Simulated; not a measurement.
**Band-structure calculation of CaO**

System: CaO (2 atoms in the cell).
Method: DFT, r2SCAN, plane waves, PAW, no spin polarisation.

The structure was built on a prototype by a generator. The geometry comes from this level: r2SCAN (a point of a series of strains). It belongs to a series of runs on one base structure; here: epitaxial_xy strain +2.5%. Figures and captions count atoms from 1; the log counts them from 0 in places.

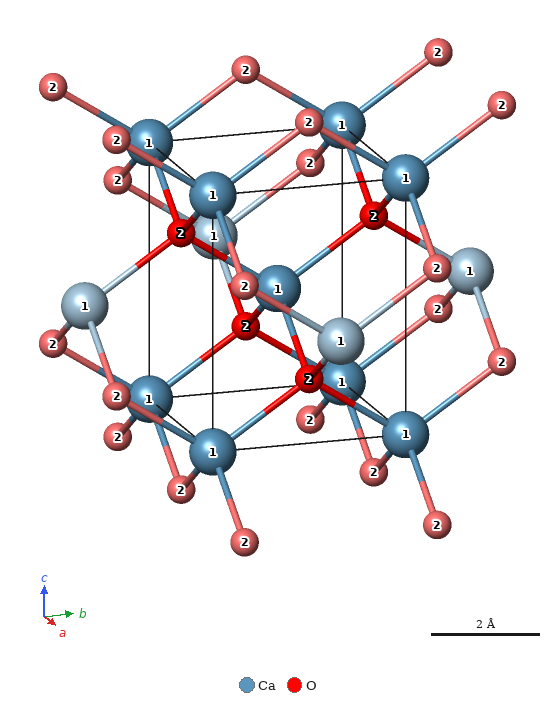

**Figure 1.** The input geometry (ball-and-stick view of the cell 2 times as large as that of the calculation, set on its symmetry axes, seen slightly off an axis; neighbours outside the cell are drawn fainter; atoms are numbered from 1 in the order of the input). Near neighbours in the crystal (not all of them lie inside the picture): Ca has 4 O at 2.26 Å; O has 4 Ca at 2.26 Å.

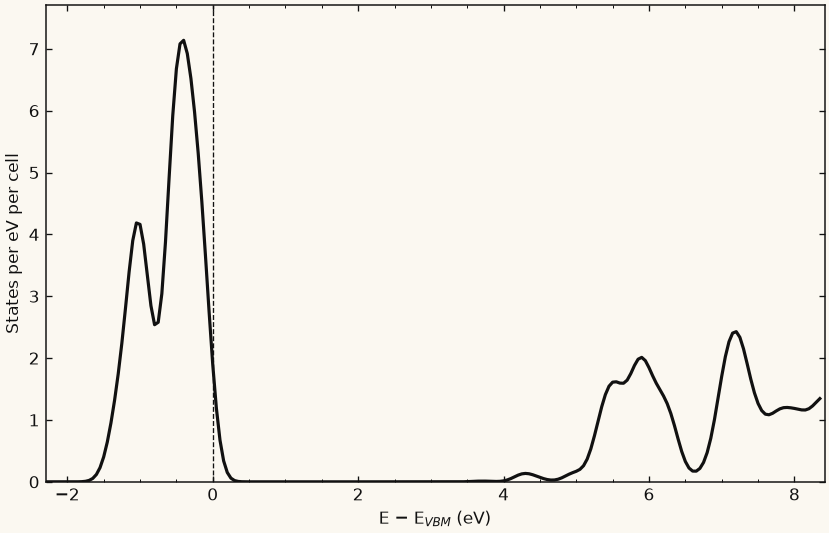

**Figure 2.** Density of states (the curve is built from the levels of the k mesh with Gaussians 0.3 eV wide, which also blur the band edges), with energies from the valence-band top. There is a gap of 3.71 eV on the k-point mesh. Small ripples come from the finite k-point mesh.

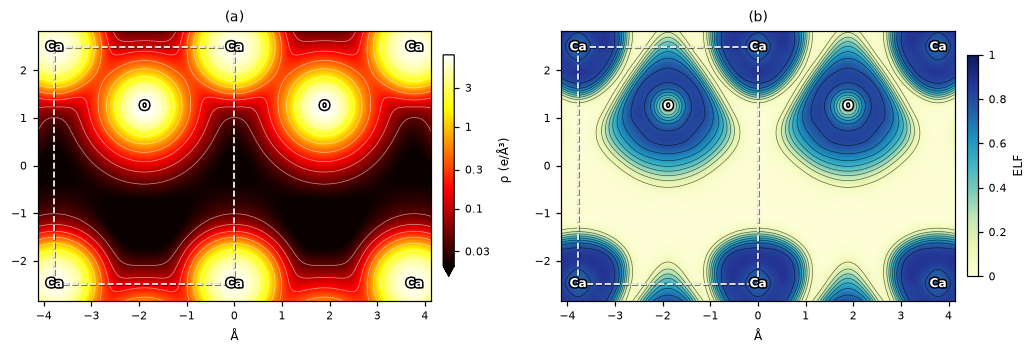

**Figure 3.** (a) valence electron density; (b) ELF on the (010) plane of the conventional cell. The plane passes through Ca and O nuclei. Away from the nuclei the density in this plane falls to 0.01 e/Å³ at its lowest. The strong features right at Ca lie inside the PAW spheres (semicore, d or f shells) and say nothing about bonding. The plotted fields are those of the smooth pseudo-waves, so they aren't physical inside the PAW spheres.

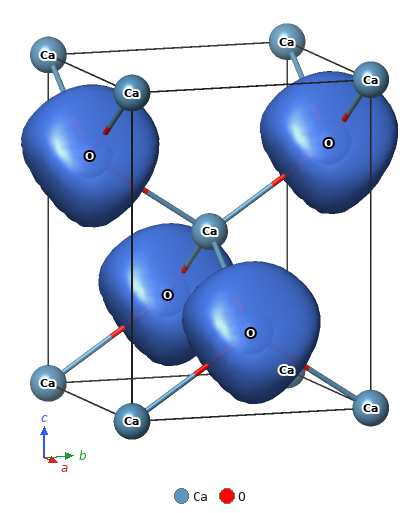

**Figure 4.** Isosurface of the electron localisation function at 0.65 (blue), seen slightly off an axis. Core shells and regions of very low density are left out. Sticks mark near contacts. The outline is the cell set on symmetry axes. Values along some short contacts: Ca–O (2.26 Å): the ELF peaks at about 0.80 in the valence shell of O, 0.6 Å from its nucleus, and drops to about 0.10 between the two atoms, which marks two separate closed shells.

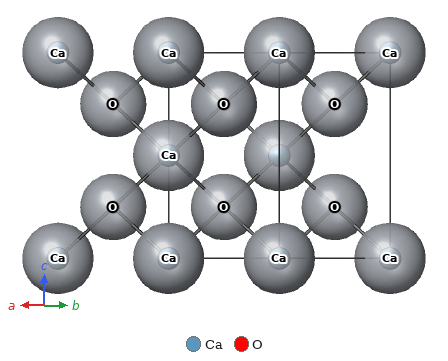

**Figure 5.** Isosurface of the valence charge density (pseudo) at 0.8 e/Å³ (grey), seen along [110]. Sticks mark near contacts. The outline is the cell set on symmetry axes. At this value the density breaks into separate islands; it holds about 70 % of the electrons treated as valence (semicore included). It is pinched off along the Ca–O (2.26 Å) contacts. On the grid the lowest density along these lines, outside the cores, is 0.34 e/Å³ (Ca–O, 2.26 Å).

These pictures come from the run below.

### Input
```yaml
crystal:
  lattice:
    - [0.0, 2.6719000325, 2.4842894545]
    - [2.6719000325, 0.0, 2.4842894545]
    - [2.6719000325, 2.6719000325, 0.0]
  atoms:
    - { symbol: Ca, position: [0.0, 0.0, 0.0] }
    - { symbol: O, position: [0.25, 0.25, 0.25] }
kpoints:
  mp_grid: { grid: [8, 8, 8] }
  band_path:
    path:
      - [0.0, 0.0, 0.0]
      - [-0.5, -0.5, 0.0]
      - [-0.375, -0.375, 0.25]
      - [-0.375, 0.0, 0.375]
      - [0.0, 0.0, 0.5]
      - [-0.5, -0.25, 0.25]
      - [0.0, 0.484375, 0.484375]
    npoints: 1
hamiltonian:
  xc: r2scan
scf:
  occupations: { method: fixed }
  n_extra_bands: 4
output:
  forces: true
  stress: true
  eigenvalues: true
  write_density: true
  write_potential: true
  elf: true
  volumetric_format: npy
```

Run as:
```bash
dft run input.yaml --threads 2 --pin off --max-ram 2211MiB --backend cpu --events-out ev --progress --plain --runs-dir out
```

### Output
```
scf.n_extra_bands = 4 over 8 filled bands (N_el = 16.0): the run solves 12 bands
Engine: dft, aarch64-unknown-linux-gnu
Pseudopotentials: kind: paw
Pseudopotential: Ca, paw, valence charge 10, recommended cutoff 500 eV (meta_gga), Ca.paw
Pseudopotential: O, paw, valence charge 6, recommended cutoff 500 eV (meta_gga), O.paw
Functional definition: r2SCAN
  parameter k0 = 0.174
  parameter k1 = 0.065
  parameter a1 = 4.9479
  exchange = r2scan_x(k0 = k0, k1 = k1, a1 = a1)
  correlation = r2scan_c
Crystal: 2 atoms, lattice volume = 35.471 Å³
Basis set: ecut = 500 eV, 917 PW (Γ), exchange–correlation on 108×108×120 points (64 copies of the dense FFT grid, shifted against one another)
Bands: 12, of which v1, the nominal top of the filled ones, is band 8 counted from 1 (7 counted from 0)
Symmetry: 8 space group operations
Space group: I-4m2 (ITA 119), of the structure as read, at distance tolerance 3.3e-5 Å
k-points: 59 of 512 (time reversal used)
Non-local potential: Ca, projectors of the file, l = 0: 3, l = 1: 2, l = 2: 2
Non-local potential: O, projectors of the file, l = 0: 2, l = 1: 2, l = 2: 1
PAW form: soft (Blöchl's): semilocal exchange-correlation on the pseudo side does not see the compensation charge
PAW frozen core: Ca, regenerated for the run's functional (the file was generated under x = pbe(κ = 0.804, μ = 0.2195149727645171), c = pbe(β = 0.06672455060314922))
PAW frozen core: O, regenerated for the run's functional (the file was generated under x = pbe(κ = 0.804, μ = 0.2195149727645171), c = pbe(β = 0.06672455060314922))
PAW one-centre angular grid: Ca, 302 points (default); XC on 160 Gauss nodes
PAW one-centre angular grid: O, 302 points (default); XC on 160 Gauss nodes
Initial density: superposition of atomic densities (neutral atoms: chi_scale 0, normalization atom), corrected by the library's trained network
Initial wavefunctions: pseudopotential atomic-orbital guess
Functional: x = r2scan, c = r2scan; τ floored in thin density (d = 2e-4 eV/Å³)
SCF iter   1: F=—  HF=-2393.524800 eV  |F-HF|=—  |Δ(HF+E_count)|=         —  Δρ=9.12e-3  dr2=3.67e-2  dr2_τ=6.17e-2  ethr=1.77e-3  ⟨swp⟩=4.4  Hψ=4116  notcnv=0  defer=50
preconditioner: auto → none  [insulator: Δε(μ)=3.928 eV  Ē_g=18.626 eV  n_scr=12 (ndim 8)  ℏωp=23.3 eV  f_vac=0.066  ε∞_Penn≈2.6]
SCF iter   2: F=—  HF=-2393.596691 eV  |F-HF|=—  |Δ(HF+E_count)|=   7.19e-2  Δρ=9.34e-3  dr2=1.99e-2  dr2_τ=4.04e-3  ethr=2.29e-4  ⟨swp⟩=3.3  Hψ=1788  notcnv=0  defer=104
SCF iter   3: F=—  HF=-2393.592425 eV  |F-HF|=—  |Δ(HF+E_count)|=   4.27e-3  Δρ=2.29e-3  dr2=8.82e-4  dr2_τ=1.03e-4  ethr=1.24e-4  ⟨swp⟩=2.0  Hψ=1020  notcnv=0  defer=117
SCF iter   4: F=—  HF=-2393.592464 eV  |F-HF|=—  |Δ(HF+E_count)|=   3.87e-5  Δρ=4.39e-4  dr2=1.92e-5  dr2_τ=9.70e-6  ethr=5.51e-6  ⟨swp⟩=3.0  Hψ=1269  notcnv=0  defer=118
SCF iter   5: F=—  HF=-2393.592481 eV  |F-HF|=—  |Δ(HF+E_count)|=   1.69e-5  Δρ=6.33e-5  dr2=4.07e-7  dr2_τ=1.09e-7  ethr=1.20e-7  ⟨swp⟩=3.0  Hψ=1253  notcnv=0  defer=44
SCF iter   6: F=-2393.592481 eV  HF=-2393.592481 eV  |F-HF|=3.29e-8  |Δ(HF+E_count)|=   6.65e-7  Δρ=1.38e-5  dr2=4.23e-8  dr2_τ=6.43e-9  ethr=6.25e-10  ⟨swp⟩=11.2  Hψ=6334  notcnv=0
SCF 1 converged in 6 iterations: F = -2393.592481 eV  dr2 = 4.23e-8
  greatest PAW one-centre occupation: 0.995 electrons in one spin orbital (limit 2), on the Ca atom at site 0 (counted from 0), in its partial waves of l = 0
NSCF: frozen V_eff on 7 k-points
SCF converged after 6 iterations
Free energy (F): -2393.592481 eV
Harris-Foulkes:  -2393.592481 eV  (|F-HF|=3.29e-8)
Internal energy: -2393.592481 eV  (E = F + TS)
E sigma→0 (E₀):  -2393.592481 eV
Fermi energy:    4.369266 eV
--- Per-component energies (eV) ---
  E_band       = -154.909687
  E_kinetic    = 456.456064
  E_local      = -1120.934219  (includes V_loc(G=0)·N_el)
  E_nonlocal   = 110.632300
  E_hartree    = 390.146345
  E_xc         = -211.706962
  E_vxc        = -302.255872  (∫ρ·V_xc dr)
  E_paw        = -1023.629587  (= ΣΔE_a)
  E_vpaw       = -97.998344  (= ΣTr[D̂ρ^β])
  E_aug_tail   = 0.001000  (compensation charges beyond the density's cutoff)
  E_vtau       = 18.897925  (kinetic-family band-sum trace: ∫τ·v_τ [+ j·A + Jᵃ·Aᵃ] dr)
  E_ewald      = -994.304814
  E_core_change = -0.252606  (= ΣΔE_core)
  E_smearing   = -0.000000  (= −TS)
  E_closure    = 0.000000  (closes the sum)
  Σ components = -2393.592481   (vs F -2393.592481, Δ=0.00e0)
--- Forces (eV/Å), atoms counted from 1 ---
  atom   1  Ca    -0.00000000    -0.00000000    -0.00000000
  atom   2  O      0.00000000     0.00000000     0.00000000
  max |Σ_I F_I| component: 8.33e-17 eV/Å
--- Stress (GPa, compression-positive) ---
       -0.584539      -0.000000      -0.000000
        0.000000      -0.584539       0.000000
       -0.000000       0.000000      -0.015171
  P = ⅓ Tr σ = -0.3947 GPa (-3.947 kbar)
--- Band table (eV; the first three rows and the last of 59) ---
  k-point 0: bands = ["-34.2675", "-14.3411", "-14.3158", "-14.3158", "-11.4206", "3.7100", "3.7100", "3.7588", "8.0767", "12.6757", "13.1997", "14.3714"]
  k-point 1: bands = ["-34.2609", "-14.4612", "-14.3374", "-14.3260", "-11.2885", "3.5533", "3.7437", "3.7970", "8.6202", "12.5307", "12.9790", "14.2600"]
  k-point 2: bands = ["-34.2450", "-14.7457", "-14.3523", "-14.3504", "-11.0176", "3.3363", "3.8171", "3.9091", "9.7535", "12.4224", "12.7307", "13.8522"]
  k-point 58: bands = ["-34.2015", "-15.1368", "-14.4792", "-14.4792", "-10.5794", "2.9468", "4.2530", "4.2530", "9.8619", "11.6070", "14.0412", "14.3388"]
```

### File v_z.tsv
```
# z_ang	v_es[eV]	v_tot[eV]
# format = dft-planar-average/11
# xc	r2scan
# density_cutoff_ev	2000
# datasets	Ca=:simpson_from_first_knot:soft:shift=0	O=:simpson_from_first_knot:soft:shift=0
# lattice	0.000000000	2.671900032	2.484289454
# lattice	2.671900032	0.000000000	2.484289454
# lattice	2.671900032	2.671900032	0.000000000
# sites	2
# site	20	0.000000000	0.000000000	0.000000000
# site	8	1.335950016	1.335950016	1.242144727
0.000000	-2.407854e0	-1.457913e1
0.125955	-2.531823e0	-1.510464e1
0.251909	-2.646124e0	-1.549899e1
0.377864	-2.530309e0	-1.551142e1
0.503818	-2.100602e0	-1.504963e1
0.629773	-1.425843e0	-1.416885e1
0.755727	-5.645468e-1	-1.294197e1
0.881682	4.593615e-1	-1.144621e1
1.007637	1.611117e0	-9.768634e0
1.133591	2.851691e0	-7.971362e0
1.259546	4.129165e0	-6.116220e0
1.385500	5.381953e0	-4.309655e0
1.511455	6.587443e0	-2.583818e0
1.637409	7.717526e0	-8.859402e-1
1.763364	8.605307e0	6.207074e-1
1.889319	8.981404e0	1.623486e0
2.015273	8.915459e0	2.261004e0
2.141228	8.679607e0	2.661267e0
2.267182	8.305807e0	2.464891e0
2.393137	7.804815e0	1.781499e0
2.519092	7.177127e0	1.114376e0
2.645046	6.387698e0	3.815943e-1
2.771001	5.413873e0	-8.801875e-1
2.896955	4.267312e0	-2.683520e0
3.022910	2.988657e0	-4.762581e0
3.148864	1.654250e0	-6.978864e0
3.274819	3.692220e-1	-9.173057e0
3.400774	-7.568694e-1	-1.112827e1
3.526728	-1.634013e0	-1.271732e1
3.652683	-2.191664e0	-1.387062e1
```

### Key numbers

| quantity | value |
| --- | --- |
| outcome | converged |
| space group (tolerance 0.01 Å) | I-4m2 (119) |
| electrons treated | 16 |
| free energy | −2393.5925 eV |
| Fermi energy | 4.369 eV |
| gap on the k-point mesh | 3.71 eV |
| pressure | −0.39 GPa |
| largest force (length of the vector) | under 0.001 eV/Å |
| hardware | 2 threads of Arm Neoverse V2, 128 GiB of memory available, shared host |
| wall time | 4.8 s (CPU time 9 s) |
| peak memory | 0.46 GiB |
